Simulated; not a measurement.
System: InAg3.

Input

```
crystal:
  lattice:
    - [5.94, 0.0, 0.0]
    - [-2.97, 5.1441909, 0.0]
    - [0.0, 0.0, 4.79]
  atoms:
    - { symbol: Ag, position: [0.1666666667, 0.3333333333, 0.25] }
    - { symbol: Ag, position: [0.6666666667, 0.8333333333, 0.25] }
    - { symbol: Ag, position: [0.1666666667, 0.8333333333, 0.25] }
    - { symbol: Ag, position: [0.8333333333, 0.6666666667, 0.75] }
    - { symbol: Ag, position: [0.3333333333, 0.1666666667, 0.75] }
    - { symbol: Ag, position: [0.8333333333, 0.1666666667, 0.75] }
    - { symbol: In, position: [0.6666666667, 0.3333333333, 0.25] }
    - { symbol: In, position: [0.3333333333, 0.6666666667, 0.75] }
scf:
  occupations: { method: gaussian, width: 0.1 }
output:
  forces: true
  stress: true
  eigenvalues: true
  write_density: true
  write_potential: true
  elf: true
  volumetric_format: npy
kpoints:
  mp_grid: { grid: [9, 9, 10] }
hamiltonian:
  xc: lda
  pseudopotentials: { kind: paw, paw: { folder: soft_1 } }
relax:
  f_tol: 0.003
  max_steps: 60
  cell: { stress_tol: 0.02 }
```

Run with:

```sh
dft run input.yaml --threads 8 --pin off --max-ram 16384MiB --backend cpu --events-out ev --progress --plain --runs-dir out
```

Below, planes, directions and counts refer to the conventional cell (a = 5.79 Å, b = 5.79 Å, c = 4.70 Å, α = 90.00°, β = 90.00°, γ = 120.00°).

The fields are those of the relaxed geometry.

Space group P6₃/mmc; a generated structure, not necessarily the stable one; PAW files of the earlier set (soft_1).

All numbers below come from DFT LDA, scalar-relativistic, plane waves, PAW.

Question: Predict the valence pseudo-density and electron localisation function between the atoms.

Answer: In–Ag (2.90 Å): ρ at the midpoint is about 0.23 e/Å³; the ELF is about 0.25 at the midpoint (no shared electron pair shows on this line).

Question: Does the calculation make it a metal, or give it a gap?

Answer: It has no gap at the Fermi level in this calculation.

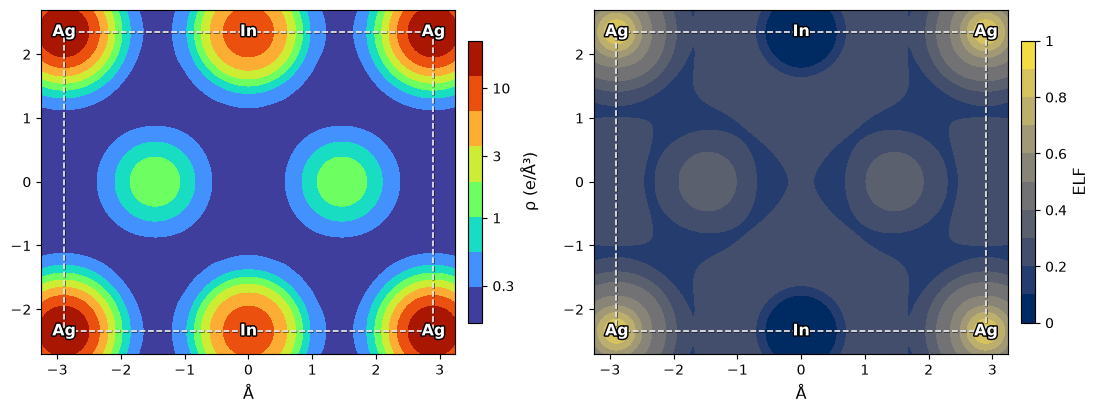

Computed valence pseudo-density and electron localisation function on the (100) plane of the conventional cell, in this order. Atoms just off the plane (Ag, 0.8 Å away) can leave unmarked features too.

In a PAW calculation such maps are meaningful between the atoms, not at the nuclei.

Time and hardware: the LDA cell relaxation behind this (8 atoms in its input) took 28 s on 8 threads of Intel Xeon 6975P-C (Granite Rapids), with a peak memory of 1.2 GiB. The host was shared, and the program was a development build.
